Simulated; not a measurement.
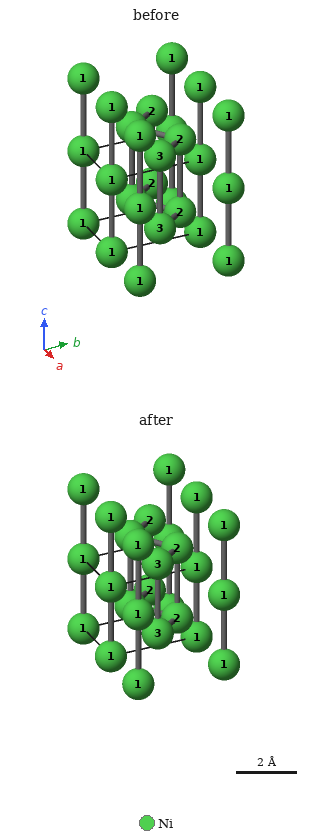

The structure of a crystal of Ni (built on the omega_191 type) (coarse preliminary run) before (top) and after (bottom) a relaxation, at one scale.

The picture is a ball-and-stick view of the cell of the calculation, repeated 2 × 1 × 2 with one cell outlined, seen slightly off an axis.

Case: omega type (P6/mmm, No. 191).

All numbers below come from DFT PBE, scalar-relativistic, plane waves, PAW. Set-up: plane-wave cutoff 420 eV; k-point mesh 6 × 6 × 6; occupations gaussian; smearing width 0.1 eV; collinear spin; cell and atoms relaxed; force threshold 0.04 eV/Å; at most 70 steps.

**Summarise the run.**

The atoms keep their places relative to the cell (all moves are under 0.005 Å). The drawn cell changes as follows: a = b 4.113 → 3.987 Å (−3.1 %), c 2.521 → 2.422 Å (−3.9 %); the volume changes by −9.7 %. Some distances before and after: Ni1–Ni1 2.521 → 2.422 Å, Ni2–Ni3 2.375 → 2.302 Å. The space group stays P6/mmm (No. 191). The energy falls by 61.5 meV per atom in 3 accepted moves (4 points after the start). All forces vanish by symmetry, so only the cell relaxes. The pressure goes from −14.83 to 0.07 GPa. The SCF was repeated once at an unchanged geometry on a basis and grid sized afresh for the cell, which shifted the energy by 0.7 meV per atom at most.

Limits of the set-up: the k-point mesh may be coarse for a cell with partly filled bands.

The PBE cell relaxation behind this (3 atoms in its input) needed 15 s of wall time on one thread (processor not recorded). The program was a development build.
